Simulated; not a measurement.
```xyz
2
Lattice="2.8285 0.0000 0.0000 -1.4142 2.4495 0.0000 0.0000 0.0000 2.7217" Properties=species:S:1:pos:R:3 pbc="T T T"
Co    0.0000    0.0000    1.3609
O     1.4142    0.8165    0.0000
```

Space group P-6m2; a generated structure, not necessarily the stable one; spin-polarised.

Method: Kohn-Sham DFT of a periodic cell, PBE, built-in PAW.

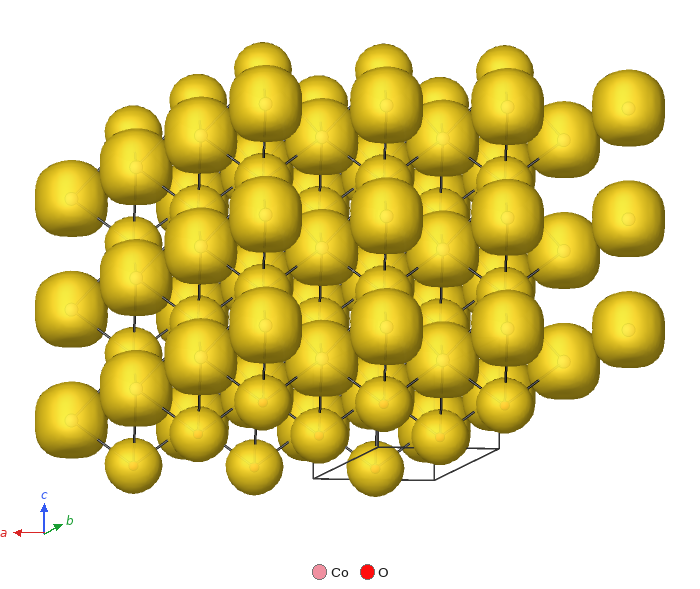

CoO. Isosurfaces of the spin density (up minus down) at +0.1 (yellow) and −0.1 e/Å³ (cyan), seen at an oblique angle. Sticks mark near contacts.

The density is the valence pseudo-density of a PAW calculation; it isn't the true density close to the nuclei.

Where is the spin, and how is it ordered?

Answer. The largest spin moments sit on Co: +2.5 μB in one cell of 2 atoms, with smaller moments on other sites: O (up to +0.42 μB): parallel moments (a ferromagnetic arrangement) in this solution. The cell of the calculation (2 atoms) carries 3.0 μB of net spin moment. Only one sign reaches the isovalue.

The PBE single point behind this (2 atoms in its input) took 8.3 s (wall time) on 2 threads of Arm Neoverse V1, with a peak memory of 0.34 GiB. Command: `dft run input.yaml --threads 2 --pin off --max-ram 5632MiB --backend cpu --events-out ev --progress --plain --runs-dir out`. The host was shared, and the program was a development build.
